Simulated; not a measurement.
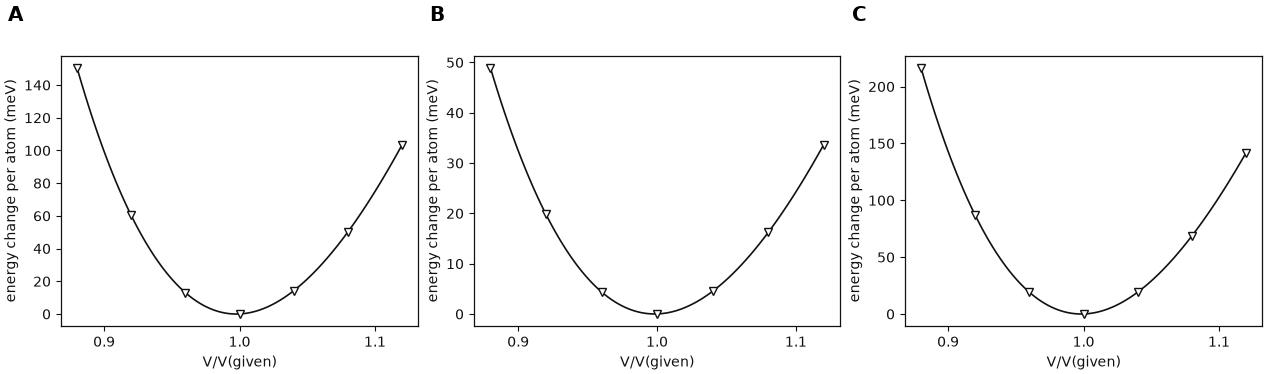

Each panel shows the energy change per atom against V/V(given) for one of these solids: Al, Fd-3m (No. 227), 29.2 Å³/atom; Fe, P6_3/mmc (No. 194), 10.6 Å³/atom; Ru, P6_3/mmc (No. 194), 14.5 Å³/atom.

Computed with an electronic-structure code: plane-wave DFT, scalar-relativistic PAW made under PBE with cores redone for the functional, no dispersion; the given relaxed cell is scaled uniformly, energy at zero smearing counts from the unscaled cell, pressure at the given Fermi-Dirac smearing is positive in compression. Level: BLYP, no spin polarisation.

> Which panel belongs to which solid?

A is Fe (energy change per atom from 0 meV to 151 meV, V0 10.6 Å³/atom, B0 259 GPa); B is Al (energy change per atom from 0.00 meV to 48.92 meV, V0 29.14 Å³/atom, B0 30.6 GPa); C is Ru (energy change per atom from 0 meV to 216 meV, V0 14.47 Å³/atom, B0 266 GPa).

For Fe, limits of the calculation: held non-magnetic: a magnetic state may lie lower.

Run times: 21 timed runs behind this (BLYP equation of state; inputs of 2 to 4 atoms) took 0.62 to 6.4 s of wall time each (median 3.1 s), on 2 threads (processor not recorded). The program was a development build.
